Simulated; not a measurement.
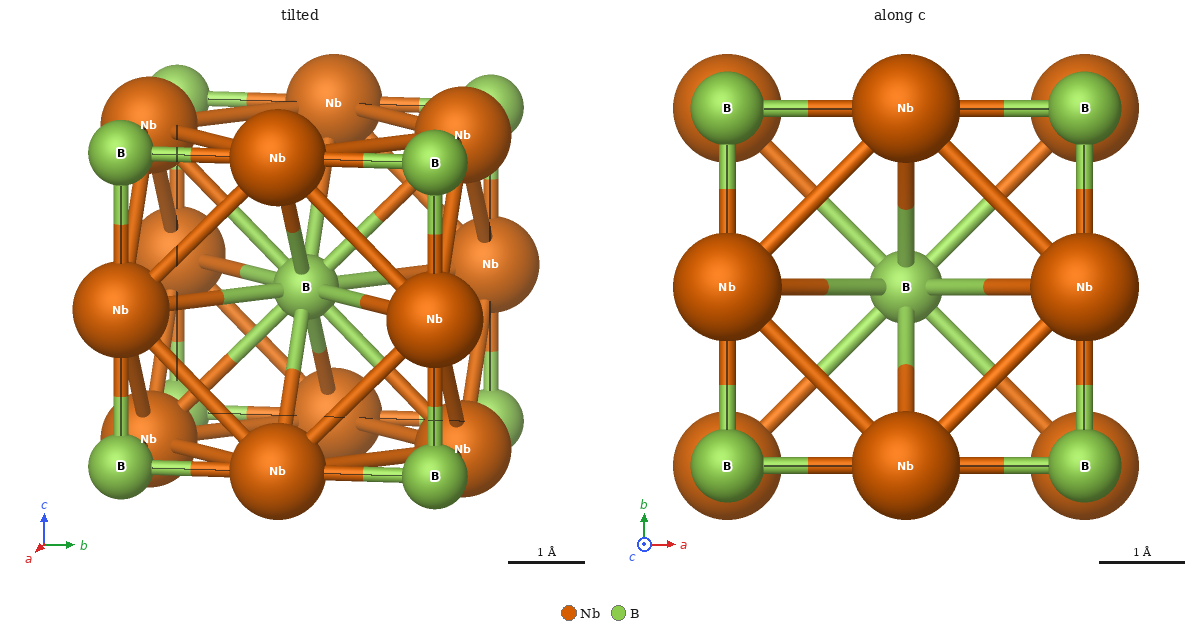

The figure gives a ball-and-stick picture of the atoms, viewed slightly off an axis and along the c axis. The frame is the conventional unit cell; atoms at its boundary are shown with their periodic copies. Cell: a = 4.24 Å, b = 4.24 Å, c = 4.24 Å, α = 90.00°, β = 90.00°, γ = 90.00°.

The initial geometry was a random cell made by a generator, so it need not be a real form of the compound. Earlier steps of the study may have refined or changed the cell and positions. It went into a calculation with the program.

Question: Describe the crystal.

Answer: The material is Nb3B2. The lattice is primitive cubic and the space group Pm-3m (No. 221). Content of the cell: 3 Nb, 2 B (Z = 1). Within bonding distance, the neighbour counts come to Nb 14 and B 6 to 12 (mean 9.0).

Run with DFT PBE, scalar-relativistic, plane waves, PAW and these settings: 420 eV cutoff, a 10×10×10 mesh of k-points, Gaussian smearing of 0.1 eV, no spin polarisation.

Question: Is it conducting or gapped at this level?

Answer: No gap: in this calculation bands cross the Fermi level.

Question: How are the electrons shared out in a Bader analysis?

Answer: Nb +0.88 e; B -1.57 to -1.09 e.

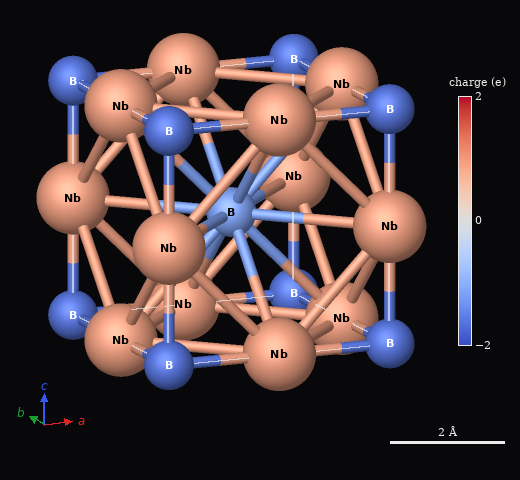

The atoms coloured by those charges. The run's cell of 5 atoms is drawn.

Question: Are forces and stress small enough to call this relaxed?

Answer: Yes. All forces vanish to within 0.01 eV/Å. The pressure is 0.0 GPa, close to zero.

Time and hardware: the PBE single point behind this (5 atoms in its input) took 53 s (wall time) on one thread of Intel Xeon 6975P-C (Granite Rapids), with a peak memory of 0.48 GiB. Launch command: `dft run input.yaml --threads 1 --pin off --max-ram 2560MiB --backend cpu --events-out ev --progress --plain --runs-dir out`. The host was shared with other jobs. The program was a development build.
